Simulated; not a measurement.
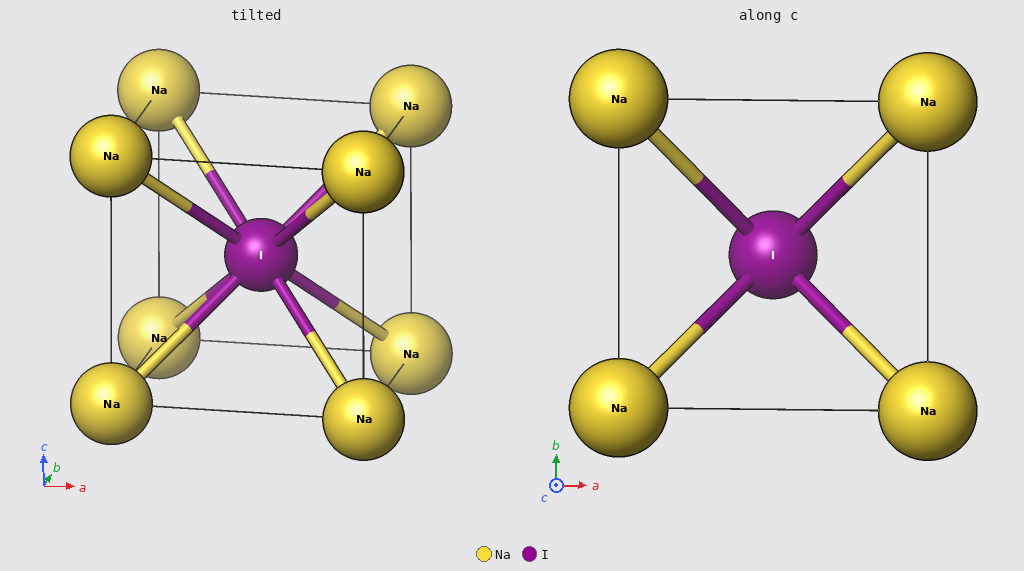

The crystal in a ball-and-stick representation, seen slightly off an axis and along the c axis. The lines enclose the unit cell; boundary atoms appear with their images.

NaI, a = 4.035 Å, b = 4.035 Å, c = 4.035 Å, α = 90.61°, β = 90.61°, γ = 90.61°. Strictly the space group is R-3m (No. 166, within 0.01 Å). It is a distorted form of a primitive cubic structure, space group Pm-3m (No. 221) within 0.25 Å: caesium chloride (CsCl, B2) type. The initial geometry was a structure type filled with these elements by a generator (whether the compound takes this form wasn't checked). The cell was then strained or its atoms displaced on purpose. A calculation with the program used it as input.

This one geometry was computed with an electronic-structure code (DFT, plane waves, PAW) at three levels of theory: HSE06, PBE and r2SCAN. It was relaxed with r2SCAN and then strained.

### How does the band gap change with the level of theory?

PBE: a gap of 2.31 eV, indirect; r2SCAN: a gap of 3.07 eV, indirect; HSE06: a gap of 3.25 eV, indirect.

### Collect the results in a table.

| level | cutoff (eV) | k-mesh of the run's cell | gap (eV) | pressure (GPa) |
| --- | --- | --- | --- | --- |
| HSE06 | 420 | 4×4×4 | 3.25 | 0.3 |
| PBE | 420 | 6×6×6 | 2.31 | 0.4 |
| r2SCAN | 500 | 6×6×6 | 3.07 | 0.1 |

Gaps are taken on the k-mesh, the band path or extra points of each run.

Wall-clock times with 2 atoms in the input: PBE single point, 1.9 s; r2SCAN single point, 3.9 s; HSE06 single point, 27 s. They ran on 4 threads of Arm Neoverse N1. Launch command: `dft run input.yaml --threads 4 --pin off --max-ram 3686MiB --backend cpu --events-out ev --progress --plain --runs-dir out`. The times give a sense of scale, and aren't a controlled comparison. The hosts were shared, and the program was a development build.
